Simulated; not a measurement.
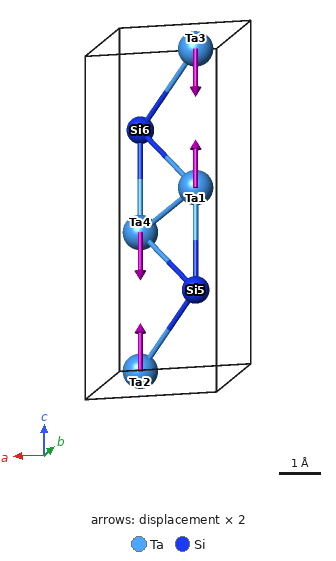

This is a relaxation of crystalline Ta2Si (a generated structure, set up in P6_3/mmc) (coarse preliminary run). The starting structure is drawn; purple arrows show the displacements (the part carried along by the change of the cell is left out), magnified 2 times.

The picture is a ball-and-stick view of the cell of the calculation, seen from a free direction.

Level of theory: DFT PBE, scalar-relativistic, plane waves, PAW. (plane-wave cutoff 420 eV; k-point mesh 6 × 6 × 2; occupations gaussian; smearing width 0.1 eV; no spin polarisation; cell and atoms relaxed; force threshold 0.04 eV/Å; at most 70 steps)

Q: Describe the change and its energy.

A: The largest moves relative to the cell, 0.60 Å, are those of Ta1, Ta2, Ta3 and Ta4. Ta4 goes along −c. Si stays in place. The drawn cell changes as follows: a = b 3.325 → 2.958 Å (−11.0 %), c 8.573 → 13.406 Å (+56.4 %); the volume changes by +23.8 %. Near-neighbour distances that change, for instance: Ta1–Si5 2.555 → 4.597 Å, Ta1–Ta4 2.089 → 3.020 Å, Si5–Si5 3.325 → 2.958 Å, Ta1–Ta1 3.325 → 2.958 Å. Near contacts open: Ta1–Si5 (2.55 → 4.60 Å), Ta2–Si6 (2.55 → 4.60 Å), Ta3–Si5 (2.55 → 4.60 Å), Ta4–Si6 (2.55 → 4.60 Å). Bond angles that change, for instance: Ta1–Si6–Ta3 84.1° → 101.9°, Ta1–Si6–Ta1 80.0° → 66.1°, Ta1–Si6–Ta3 136.4° → 143.3°. The space group stays P6_3/mmc (No. 194). The energy falls by 24.999 eV per cell of the calculation in 18 accepted moves (21 points after the start). The largest force component goes from 16 to 0.0083 eV/Å. Pressure: 138.39 GPa at the start and −0.20 GPa at the end. The line search rejected the trial step at point 12 of the run, counted from 0. At 2 points the geometry stayed and the basis and grid were re-selected for the new cell (energy shift of 0.449 eV per cell of the calculation at most each time).

Cost: the PBE cell relaxation behind this (6 atoms in its input) took 42 s on one thread of Intel Xeon 6975P-C (Granite Rapids), with a peak memory of 0.4 GiB. Launch command: `dft run input.yaml --threads 1 --pin off --max-ram 2560MiB --backend cpu --events-out ev --progress --plain --runs-dir out`. The host was shared, and the program was a development build.
